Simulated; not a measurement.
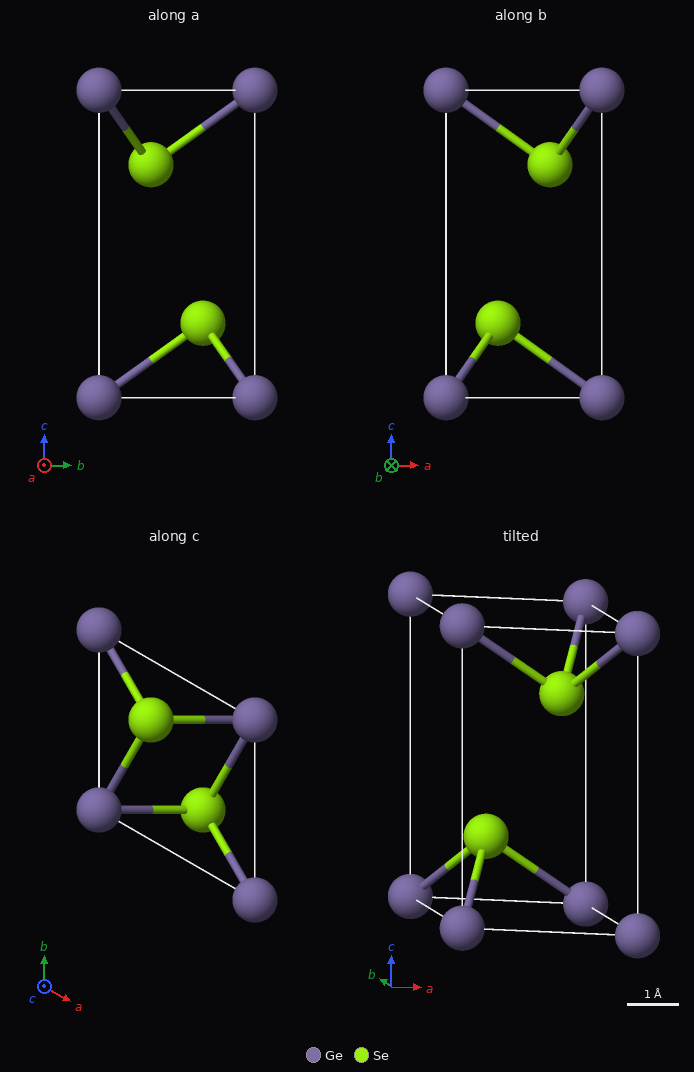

This ball-and-stick model is shown along the a axis, along the b axis, along the c axis and slightly off an axis. Lines trace the edges of the conventional unit cell.

Lattice parameters: a = 3.598 Å, b = 3.598 Å, c = 6.146 Å, α = 90.00°, β = 90.00°, γ = 120.00°. Put a along x and b in the xy plane.

Put the structure into a POSCAR file, with free fractional coordinates to two decimals.

```
Ge Se
1.0
     3.598    0.000    0.000
    -1.799    3.116    0.000
     0.000    0.000    6.146
Ge Se
1 2
Direct
  0.00 0.00 0.00
  0.3333 0.6667 0.24
  0.6667 0.3333 0.76
```

Starting structure: a structure type filled with these elements by a generator (whether the compound takes this form wasn't checked). Earlier steps of the study may have refined or changed the cell and positions. It went into a calculation with the program.

Time and hardware: the HSE06 single point behind this (3 atoms in its input) needed 5.1 min of wall time on 4 threads of Intel Xeon at 2.5 GHz (Skylake/Cascade Lake), with a peak memory of 1.9 GiB. The host was shared, so the time is rough. The program was a development build.
